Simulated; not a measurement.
# Two runs on ZnO

System: ZnO (4 atoms in the cell).
Method of run 1: DFT, LDA, plane waves, PAW, no spin polarisation.

The structure was built on a prototype by a generator. The geometry comes from this level: PBE. Text and figures count atoms from 1; the logs count them from 0 in places.

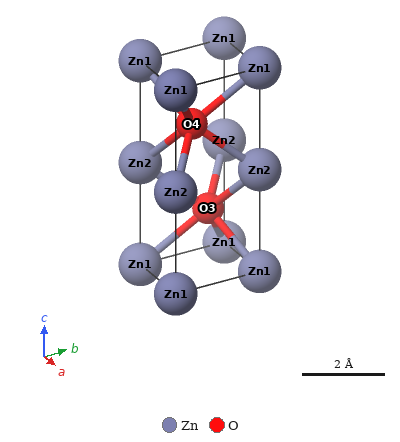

Fig. 1: The input geometry (ball-and-stick view of the cell of the calculation, seen slightly off an axis; atoms are numbered from 1 in the order of the input).

The input, run 1:
```yaml
crystal:
  lattice:
    - [3.0251896613, 0.0, 0.0]
    - [-1.5125948307, 2.619891098, 0.0]
    - [0.0, 0.0, 5.1920976491]
  atoms:
    - { symbol: Zn, position: [0.0, 0.0, 0.0] }
    - { symbol: Zn, position: [0.0, 0.0, 0.5] }
    - { symbol: O, position: [0.3333333333, 0.6666666667, 0.25] }
    - { symbol: O, position: [0.6666666667, 0.3333333333, 0.75] }
kpoints:
  mp_grid: { grid: [12, 12, 4] }
hamiltonian:
  xc: lda
scf:
  occupations: { method: fermi_dirac, width: 0.02 }
relax:
  f_tol: 0.005
  cell: {}
```

Command:
```bash
dft run input.yaml --threads 2 --pin off --max-ram 2211MiB --backend cpu --events-out ev --progress --plain --runs-dir out
```

Hardware: 2 threads of Arm Neoverse V1, 24 GiB of memory available, shared host.

Output, shortened to warnings, some set-up lines, iterations and results (run 1):
```
Basis set: ecut = 420 eV, 761 PW (Γ)
Symmetry: 24 space group operations
k-points: 57 of 576
Initial density: superposition of atomic densities (neutral atoms: chi_scale 0, normalization atom), corrected by the library's trained network
[...]
SCF iter   1: F=—  HF=-7603.051073 eV  |F-HF|=—  |Δ(HF+E_count)|=         —  Δρ=1.92e-2  dr2=1.31e-1  ethr=1.77e-3  ⟨swp⟩=5.5  Hψ=5459  notcnv=0
SCF iter   2: F=—  HF=-7603.018756 eV  |F-HF|=—  |Δ(HF+E_count)|=   3.23e-2  Δρ=4.94e-3  dr2=1.18e-2  ethr=3.65e-4  ⟨swp⟩=3.0  Hψ=2919  notcnv=0
SCF iter   3: F=—  HF=-7603.015973 eV  |F-HF|=—  |Δ(HF+E_count)|=   2.78e-3  Δρ=3.00e-3  dr2=1.49e-3  ethr=3.29e-5  ⟨swp⟩=2.0  Hψ=2268  notcnv=0
SCF iter   4: F=—  HF=-7603.015295 eV  |F-HF|=—  |Δ(HF+E_count)|=   6.78e-4  Δρ=7.20e-4  dr2=9.29e-5  ethr=4.14e-6  ⟨swp⟩=2.0  Hψ=2337  notcnv=0
SCF iter   5: F=—  HF=-7603.015265 eV  |F-HF|=—  |Δ(HF+E_count)|=   2.98e-5  Δρ=8.70e-5  dr2=1.12e-6  ethr=2.58e-7  ⟨swp⟩=2.6  Hψ=2398  notcnv=0
[... 54 lines ...]
SCF iter   4: F=—  HF=-7603.167966 eV  |F-HF|=—  |Δ(HF+E_count)|=   1.42e-9  Δρ=1.09e-6  dr2=1.63e-10  ethr=5.12e-12  ⟨swp⟩=2.0  Hψ=2166  notcnv=0
SCF iter   5: F=-7603.167966 eV  HF=-7603.167966 eV  |F-HF|=2.73e-12  |Δ(HF+E_count)|=  3.00e-11  Δρ=1.38e-7  dr2=1.76e-12  ethr=1.00e-12  ⟨swp⟩=2.7  Hψ=2250  notcnv=0
SCF iter   6: F=-7603.167966 eV  HF=-7603.167966 eV  |F-HF|=9.09e-13  |Δ(HF+E_count)|=    0.00e0  Δρ=2.05e-8  dr2=4.87e-14  ethr=1.00e-12  ⟨swp⟩=2.9  Hψ=4275  notcnv=0
SCF 8 converged in 6 iterations: F = -7603.167966 eV  dr2 = 4.87e-14
relax step   8: F+E_penalty+E_count = -7603.16796559 eV  Δ(F+E_penalty+E_count) = +6.773e-4 eV  max|allowed force component| = 1.480e-16 eV/Å  Δτ_max = 0.0000 Å  P = -0.005 …
basis re-selected at this cell: Δ(F+E_penalty+E_count) = +6.773e-4 eV, ΔP = -0.011 GPa vs the last step (what re-selecting the basis moved, of the pressure what is left beyond the Pulay correction that the steps carried, after the strain that the cell walked since its last selection, with what the …
SCF converged after 6 iterations
Free energy (F): -7603.167966 eV
Harris-Foulkes:  -7603.167966 eV  (|F-HF|=9.09e-13)
Internal energy: -7603.167966 eV  (E = F + TS)
E sigma→0 (E₀):  -7603.167966 eV
Fermi energy:    10.684413 eV
--- Per-component energies (eV) ---
  E_band       = 159.498782
  E_kinetic    = 613.613350
  E_local      = -3411.154792  (includes V_loc(G=0)·N_el)
  E_nonlocal   = 1347.560031
  E_hartree    = 1395.841372
  E_xc         = -415.256677
  E_vxc        = -292.806885  (∫ρ·V_xc dr)
  E_paw        = -3818.403429  (= ΣΔE_a)
  E_vpaw       = -889.399643  (= ΣTr[D̂ρ^β])
  E_aug_tail   = 0.003968  (compensation charges beyond the density's cutoff)
  E_ewald      = -3318.679914
  E_core_change = 3.308126  (= ΣΔE_core)
  E_smearing   = -0.000000  (= −TS)
  E_closure    = 0.000000  (closes the sum)
  Σ components = -7603.167966   (vs F -7603.167966, Δ=0.00e0)
--- Forces (eV/Å), atoms counted from 1 ---
  atom   1  Zn    -0.00000000    -0.00000000     0.00000000
  atom   2  Zn     0.00000000    -0.00000000     0.00000000
  atom   3  O      0.00000000     0.00000000     0.00000000
  atom   4  O     -0.00000000    -0.00000000     0.00000000
  max |Σ_I F_I| component: 7.15e-31 eV/Å
--- Stress (GPa, compression-positive) ---
       -0.003367       0.000000       0.000000
        0.000000      -0.003367       0.000000
        0.000000       0.000000      -0.006919
  P = ⅓ Tr σ = -0.0046 GPa (-0.046 kbar)
--- Relaxed structure (6 steps of the walk, 6 accepted, 2 SCFs on fresh bases) ---
  F+E_penalty+E_count = -7603.16796559 eV   max|allowed force component| = 1.480e-16 eV/Å   (the final SCF, on the basis selected at the relaxed cell)
  cell:  # Å, volume = 37.8852 Å³
    - [2.9425379318447007, 2.8078645064876814e-11, 0.0]
    - [-1.4712689659466673, 2.5483126005627947, 0.0]
    - [0.0, 0.0, 5.052365368706248]
  atoms:
    - { symbol: Zn, position: [-4.156470840628636e-35, -1.556622615960635e-34, 0.0] }
    - { symbol: Zn, position: [9.296827758657132e-35, -5.735932990830522e-35, 0.4999999999999999] }
[...]
```

For run 2 the input was changed thus:
```diff
-  xc: lda
+  xc: pbesol
```

What does this change do to the results?

The total energies belong to different methods, so their difference says nothing on which is more stable or more accurate. The volume per atom goes from 9.47 to 9.83 Å³. The functional changes from LDA to PBEsol. The SCF takes 44 iterations over all geometry steps against 48.

Output, shortened to warnings, some set-up lines, iterations and results (run 2):
```
Basis set: ecut = 420 eV, 761 PW (Γ), exchange–correlation on 48×48×72 points (8 copies of the dense FFT grid, shifted against one another)
Symmetry: 24 space group operations
k-points: 57 of 576
Initial density: superposition of atomic densities (neutral atoms: chi_scale 0, normalization atom), corrected by the library's trained network
[...]
SCF iter   1: F=—  HF=-7683.467593 eV  |F-HF|=—  |Δ(HF+E_count)|=         —  Δρ=1.66e-2  dr2=9.27e-2  ethr=1.77e-3  ⟨swp⟩=5.5  Hψ=5429  notcnv=0
SCF iter   2: F=—  HF=-7683.444784 eV  |F-HF|=—  |Δ(HF+E_count)|=   2.28e-2  Δρ=3.98e-3  dr2=7.41e-3  ethr=2.57e-4  ⟨swp⟩=2.8  Hψ=2825  notcnv=0
SCF iter   3: F=—  HF=-7683.443135 eV  |F-HF|=—  |Δ(HF+E_count)|=   1.65e-3  Δρ=1.97e-3  dr2=6.49e-4  ethr=2.06e-5  ⟨swp⟩=2.3  Hψ=2261  notcnv=0
SCF iter   4: F=—  HF=-7683.442862 eV  |F-HF|=—  |Δ(HF+E_count)|=   2.73e-4  Δρ=5.38e-4  dr2=5.61e-5  ethr=1.80e-6  ⟨swp⟩=2.0  Hψ=2222  notcnv=0
SCF iter   5: F=—  HF=-7683.442815 eV  |F-HF|=—  |Δ(HF+E_count)|=   4.73e-5  Δρ=7.41e-5  dr2=9.77e-7  ethr=1.56e-7  ⟨swp⟩=2.8  Hψ=2346  notcnv=0
[... 48 lines ...]
SCF iter   6: F=-7683.487856 eV  HF=-7683.487856 eV  |F-HF|=9.09e-13  |Δ(HF+E_count)|=  9.09e-13  Δρ=1.84e-8  dr2=1.39e-13  ethr=1.00e-12  ⟨swp⟩=1.0  Hψ=1254  notcnv=0
SCF iter   7: F=-7683.487856 eV  HF=-7683.487856 eV  |F-HF|=0.00e0  |Δ(HF+E_count)|=  9.09e-13  Δρ=1.45e-9  dr2=4.02e-16  ethr=1.00e-12  ⟨swp⟩=1.0  Hψ=1254  notcnv=0
SCF iter   8: F=-7683.487856 eV  HF=-7683.487856 eV  |F-HF|=2.73e-12  |Δ(HF+E_count)|=  9.09e-13  Δρ=8.83e-10  dr2=1.57e-16  ethr=1.00e-12  ⟨swp⟩=1.1  Hψ=2796  notcnv=0
SCF 7 converged in 8 iterations: F = -7683.487856 eV  dr2 = 1.57e-16
relax step   7: F+E_penalty+E_count = -7683.48785648 eV  Δ(F+E_penalty+E_count) = +2.166e-4 eV  max|allowed force component| = 1.110e-16 eV/Å  Δτ_max = 0.0000 Å  P = -0.007 …
basis re-selected at this cell: Δ(F+E_penalty+E_count) = +2.166e-4 eV, ΔP = -0.005 GPa vs the last step (what re-selecting the basis moved, of the pressure what is left beyond the Pulay correction that the steps carried, after the strain that the cell walked since its last selection, with what the …
SCF converged after 8 iterations
Free energy (F): -7683.487856 eV
Harris-Foulkes:  -7683.487856 eV  (|F-HF|=2.73e-12)
Internal energy: -7683.487856 eV  (E = F + TS)
E sigma→0 (E₀):  -7683.487856 eV
Fermi energy:    10.189832 eV
--- Per-component energies (eV) ---
  E_band       = 150.672303
  E_kinetic    = 611.843826
  E_local      = -3463.848226  (includes V_loc(G=0)·N_el)
  E_nonlocal   = 1341.074036
  E_hartree    = 1417.539873
  E_xc         = -415.551240
  E_vxc        = -290.397852  (∫ρ·V_xc dr)
  E_paw        = -3897.856790  (= ΣΔE_a)
  E_vpaw       = -883.083154  (= ΣTr[D̂ρ^β])
  E_aug_tail   = 0.003926  (compensation charges beyond the density's cutoff)
  E_ewald      = -3278.358547
  E_core_change = 1.665286  (= ΣΔE_core)
  E_smearing   = -0.000000  (= −TS)
  E_closure    = 0.000000  (closes the sum)
  Σ components = -7683.487856   (vs F -7683.487856, Δ=0.00e0)
--- Forces (eV/Å), atoms counted from 1 ---
  atom   1  Zn     0.00000000     0.00000000     0.00000000
  atom   2  Zn     0.00000000     0.00000000     0.00000000
  atom   3  O      0.00000000     0.00000000     0.00000000
  atom   4  O     -0.00000000    -0.00000000     0.00000000
  max |Σ_I F_I| component: 7.89e-31 eV/Å
--- Stress (GPa, compression-positive) ---
       -0.007416      -0.000000       0.000000
       -0.000000      -0.007416       0.000000
        0.000000       0.000000      -0.006351
  P = ⅓ Tr σ = -0.0071 GPa (-0.071 kbar)
--- Relaxed structure (5 steps of the walk, 5 accepted, 2 SCFs on fresh bases) ---
  F+E_penalty+E_count = -7683.48785648 eV   max|allowed force component| = 1.110e-16 eV/Å   (the final SCF, on the basis selected at the relaxed cell)
  cell:  # Å, volume = 39.3073 Å³
    - [2.977618945209691, 2.8413400116876798e-11, 0.0]
    - [-1.4888094726294525, 2.5786936493272106, 0.0]
    - [0.0, 0.0, 5.1192258109889455]
  atoms:
    - { symbol: Zn, position: [-1.7499459851138925e-34, -1.923942479801084e-35, 0.0] }
    - { symbol: Zn, position: [-1.386785084828247e-34, -3.1491396810312445e-35, 0.5] }
[...]
```

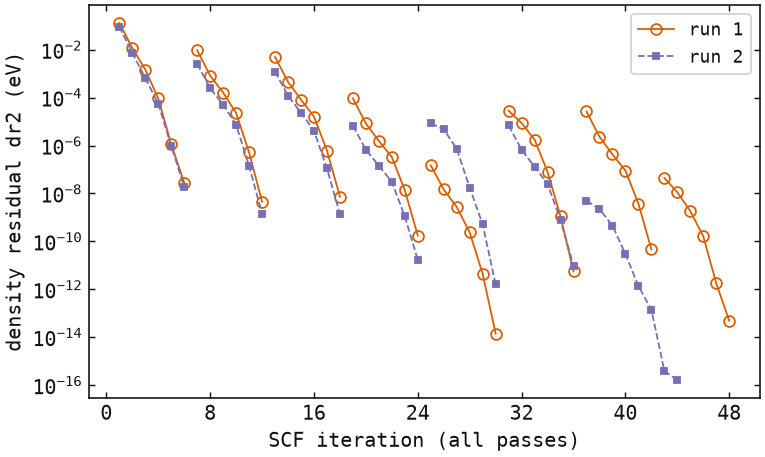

Fig. 2: Convergence of the two runs: density residual dr2 against the SCF iteration. A break in a curve parts two SCF passes. Run 1 takes 48 iterations in all, and run 2 takes 44.

The two runs side by side:

| quantity | run 1 | run 2 |
| --- | --- | --- |
| outcome | converged | converged |
| free energy per atom (eV) | −1900.7920 | −1920.8720 |
| pressure (GPa) | 0.00 | −0.01 |
| volume per atom (Å³) | 9.47 | 9.83 |
| largest force (eV/Å) | 0.000 | 0.000 |
| SCF iterations | 48 | 44 |
| irreducible k-points | 57 | 57 |
| wall time (shared host) | 11 s | 11 s |
